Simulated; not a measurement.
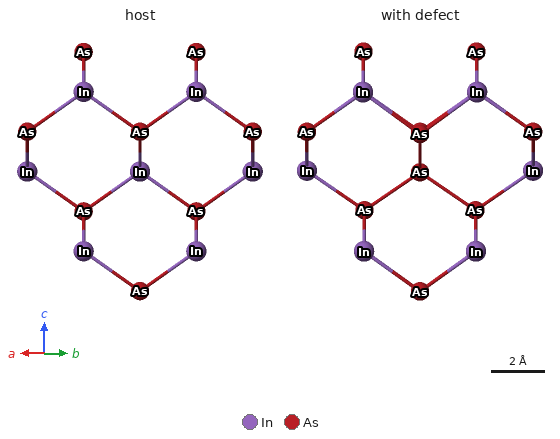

Left: perfect InAs. Right: the same region with one point defect, after relaxing the atoms in a supercell of 64 sites. Style: ball-and-stick. Shown: the atoms within 5.4 Å of one point, in a slice 5.0 Å thick across the line of sight, along [110].

Theory: DFT, PBEsol, PAW, plane waves. Set-up: plane-wave cutoff 420 eV; k-point mesh 1 × 1 × 1; mesh shifted by (0.25, 0.25, 0.25); collinear spin. Fermi-Dirac smearing of 0.01 eV. A uniform background neutralises the charged cell. The axes drawn are those of the host's conventional cell.

Q: What kind of defect was made?

A: An indium atom is replaced by arsenic.

The charge state of the cell is +1.

Q: What does the relaxation do around it?

A: In the host the In atom has 4 As at 2.64 Å; the As atom ends with 4 As at 2.53 to 2.57 Å. Of the host's atoms, an arsenic atom moves furthest from its site, by 0.15 Å. The cell's net moment is 1.00 μB.

Limits of the set-up: the cell is charged, on a uniform background, and energies carry no finite-size correction.

The PBEsol relaxation behind this (64 atoms in its input) took 8.8 s on one NVIDIA GB200 GPU, with 8 threads of Arm Neoverse V2. The machine was shared, so the time is rough. The program was a development build.
